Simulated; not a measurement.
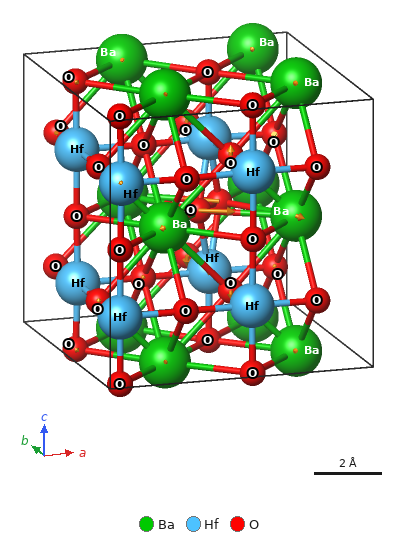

A relaxation of a defect cell of composition Ba₈Hf₈O₂₅. The starting structure is drawn; orange arrows show the displacements, magnified 2 times.

A ball-and-stick model of the cell of the calculation (origin shifted), seen slightly off an axis.

These are results of an electronic-structure code, DFT, PBEsol, PAW, plane waves, not measurements.

Input
```yaml
crystal:
  lattice:
    - [8.315187, 0.000000, 0.000000]
    - [0.000000, 8.315187, 0.000000]
    - [0.000000, 0.000000, 8.315187]
  atoms:
    - { symbol: Ba, position: [0.000008, 0.996092, 0.998102] }
    - { symbol: Ba, position: [0.998508, 0.995165, 0.501600] }
    - { symbol: Ba, position: [0.000910, 0.499307, 0.002825] }
    - { symbol: Ba, position: [0.003927, 0.497741, 0.497705] }
    - { symbol: Ba, position: [0.500838, 0.002954, 0.998523] }
    - { symbol: Ba, position: [0.500532, 0.002686, 0.502961] }
    - { symbol: Ba, position: [0.500762, 0.505814, 0.000376] }
    - { symbol: Ba, position: [0.501445, 0.498994, 0.500262] }
    - { symbol: Hf, position: [0.252088, 0.250897, 0.253553] }
    - { symbol: Hf, position: [0.251277, 0.251145, 0.752456] }
    - { symbol: Hf, position: [0.250965, 0.753418, 0.251020] }
    - { symbol: Hf, position: [0.253271, 0.747448, 0.752415] }
    - { symbol: Hf, position: [0.751287, 0.247837, 0.251601] }
    - { symbol: Hf, position: [0.747696, 0.248079, 0.751540] }
    - { symbol: Hf, position: [0.748612, 0.750037, 0.249340] }
    - { symbol: Hf, position: [0.754021, 0.751026, 0.748633] }
    - { symbol: O, position: [0.249624, 0.253559, 0.997135] }
    - { symbol: O, position: [0.190506, 0.189059, 0.501570] }
    - { symbol: O, position: [0.251880, 0.747996, 0.000346] }
    - { symbol: O, position: [0.254663, 0.749645, 0.499398] }
    - { symbol: O, position: [0.744667, 0.255261, 0.004210] }
    - { symbol: O, position: [0.748166, 0.252607, 0.501294] }
    - { symbol: O, position: [0.748266, 0.748758, 0.000062] }
    - { symbol: O, position: [0.748438, 0.746510, 0.502785] }
    - { symbol: O, position: [0.000326, 0.251654, 0.251126] }
    - { symbol: O, position: [0.001614, 0.248206, 0.747453] }
    - { symbol: O, position: [0.998177, 0.750079, 0.251672] }
    - { symbol: O, position: [0.002178, 0.750355, 0.745629] }
    - { symbol: O, position: [0.501245, 0.251496, 0.250457] }
    - { symbol: O, position: [0.495637, 0.242783, 0.749421] }
    - { symbol: O, position: [0.498464, 0.751233, 0.250016] }
    - { symbol: O, position: [0.498294, 0.749781, 0.749351] }
    - { symbol: O, position: [0.251861, 0.001382, 0.244541] }
    - { symbol: O, position: [0.250669, 0.998309, 0.751092] }
    - { symbol: O, position: [0.249114, 0.497299, 0.251087] }
    - { symbol: O, position: [0.248909, 0.502845, 0.747983] }
    - { symbol: O, position: [0.749941, 0.002180, 0.245930] }
    - { symbol: O, position: [0.751001, 0.002499, 0.748270] }
    - { symbol: O, position: [0.750242, 0.498726, 0.251253] }
    - { symbol: O, position: [0.751415, 0.495992, 0.751743] }
    - { symbol: O, position: [0.308980, 0.310162, 0.495917] }
  symmetry: { detect: false }
kpoints:
  mp_grid: { grid: [1, 1, 1], shift: [0.25, 0.25, 0.25] }
hamiltonian:
  xc: pbesol
scf:
  occupations: { method: fermi_dirac, width: 0.01 }
relax:
  f_tol: 0.03
  max_steps: 80
  escape_saddle: false
  adjacent_minimum: "off"
output:
  forces: true
  eigenvalues: true
  populations: true
```

Run as
```bash
dft run in.yaml --threads 8 --pin off --max-ram 13300MiB --runs-dir r --events-out ev --progress --plain
```

Q: Atoms of which element are displaced furthest, and by how much?

A: Oxygen: up to 0.56 Å, against 0.17 Å for barium.

Q: What happened in the run?

A: After 8 geometry steps the energy has fallen by 1.364 eV per cell of the calculation. The largest force component goes from 2.1 to 0.026 eV/Å. The largest moves, 0.56 Å, are those of O18 and O41. O18 goes along [2 −1 0]. Largest moves by element: O 0.56 Å, Ba 0.17 Å, Hf 0.06 Å. The lattice vectors keep their values. Among the contacts that change: Ba4–O18 2.999 → 3.633 Å, Ba6–O41 3.013 → 3.632 Å, Ba6–O18 3.008 → 2.597 Å, Ba4–O41 2.978 → 2.596 Å. Among the angles between lasting bonds that change: Ba2–O18–O41 178.1° → 121.0°, Ba8–O41–O18 176.9° → 121.0°, Ba4–O41–O18 77.2° → 125.3°.

Limits of the set-up: the periodic images lie only 8.3 Å apart, so the values are limited by the cell's size.

Timing: the PBEsol relaxation behind this (41 atoms in its input) took 30 s of wall time on 8 threads of Intel Xeon Platinum 8488C. The host was shared with other jobs. The program was a development build.
